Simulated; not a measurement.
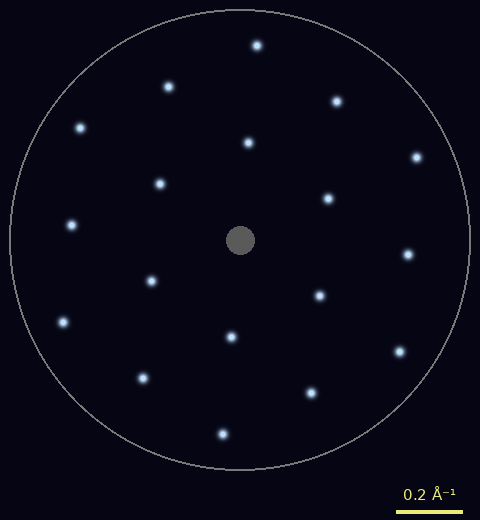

Simulated LEED pattern at 110 eV and normal incidence, from the upper face of a slab model. Spot positions follow from the surface net; brightness is a rough single-scattering estimate from the outer layers, good only for telling present from absent.

**What surface net do the spots show?**

The spots form a hexagonal reciprocal net with shortest vectors 0.296 and 0.296 Å⁻¹ at 60.0°. The primitive real-space mesh has edges 3.90 and 3.90 Å at 60.0° (or its supplement) and area 13.2 Å².

The slab has composition HfTe2 (3 atoms a cell, 3.6 Å thick). Structure: the end point of a relaxation with the program, DFT PBE+D3(BJ), scalar-relativistic, plane waves, PAW; the starting structure was generated, so it need not be a known form of this composition.

```xyz
3
Lattice="3.9047 0.0000 0.0000 -1.9524 3.3816 0.0000 0.0000 0.0000 32.0000" Properties=species:S:1:pos:R:3 pbc="T T T"
Hf    0.0000    0.0000   16.0000
Te    0.0000    2.2544   17.7949
Te    1.9524    1.1272   14.2051
```

Run time: the PBE+D3(BJ) cell relaxation behind this (3 atoms in its input) needed 71 s on one thread (processor not recorded). The program was a development build.
